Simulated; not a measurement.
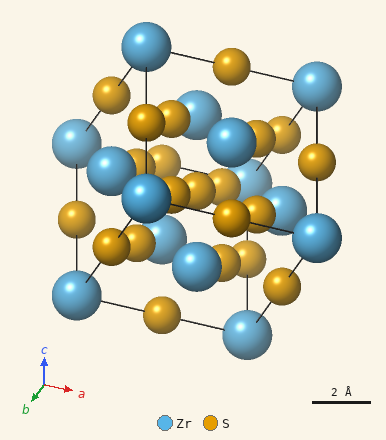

Drawn in the spheres-only manner and seen from a general direction. The conventional unit cell is drawn as a box.

ZrS3, space group Fm-3m (No. 225), a = 6.46 Å, b = 6.46 Å, c = 6.46 Å, α = 90.00°, β = 90.00°, γ = 90.00°.

All computed values are from DFT, r2SCAN+rVV10, plane waves, PAW. Settings: an energy cutoff of 500 eV, k-points about 0.21 Å⁻¹ apart, Fermi-Dirac smearing of 0.03 eV, no spin polarisation.

Does it come out as a metal, or with a gap?

No gap: in this calculation bands cross the Fermi level.

Under what pressure is the structure?

The computed pressure is -0.2 GPa (stretched: it would shrink).

Origin of the cell: a structure type filled with these elements by a generator (whether the compound takes this form wasn't checked). Earlier steps of the study may have refined or changed the cell and positions. It went into a calculation with the program.

Timing: the r2SCAN+rVV10 single point behind this (4 atoms in its input) took 15 s on 2 threads of AMD EPYC (Zen 3), with a peak memory of 0.69 GiB. The host was shared, and the program was a development build.
